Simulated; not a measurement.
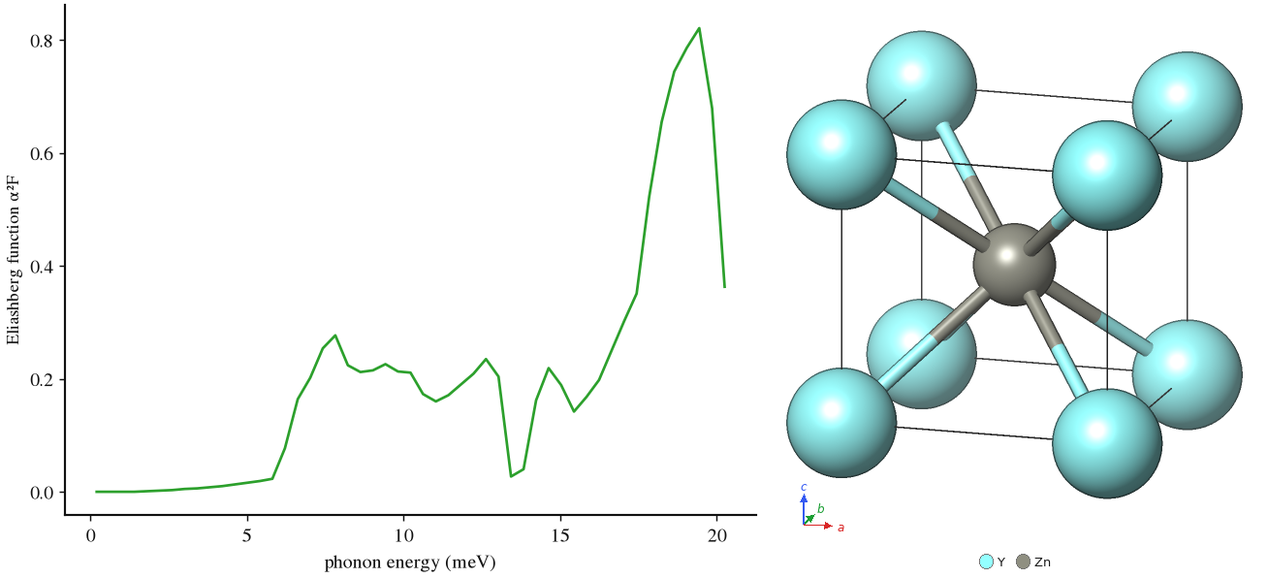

The figure shows the Eliashberg function α²F against phonon energy for YZn, space group Pm-3m (No. 221) (cell built by us, not taken from a database). The cell is drawn beside the plot.

The given structure:
```xyz
2
Lattice="3.5801 0.0000 0.0000 0.0000 3.5801 0.0000 0.0000 0.0000 3.5801" Properties=species:S:1:pos:R:3 pbc="T T T"
Y     0.0000    0.0000    0.0000
Zn    1.7901    1.7901    1.7901
```

Computed with an electronic-structure code: plane-wave density functional theory, PAW datasets, Methfessel-Paxton smearing 0.2 eV: Eliashberg function alpha2F from a displaced supercell, averaged over each step of the axis. Level: PBE, no spin polarisation.

- PAW set: soft_2
- wave cutoff: 420 eV
- k mesh: 10×10×10
- supercell: (2, 2, 2)
- fine mesh: 20×20×20

### Where are the peaks of the Eliashberg function, and where does it end?

The strongest peak lies near 19.4 meV, with others near 7.8, 9.4 and 12.6 meV; the spectrum ends near 20.4 meV.

Note: not converged in the fine mesh; small supercell, couplings not converged in it.

Cost: the PBE phonon run behind this needed 44 s of wall time on 8 threads of Arm Neoverse V1, with a peak memory of 2.3 GiB. Command: `dft run input.yaml --threads 8 --pin off --max-ram 15360MiB --backend cpu --events-out ev --progress --plain --runs-dir out`. The host was shared, and the program was a development build.
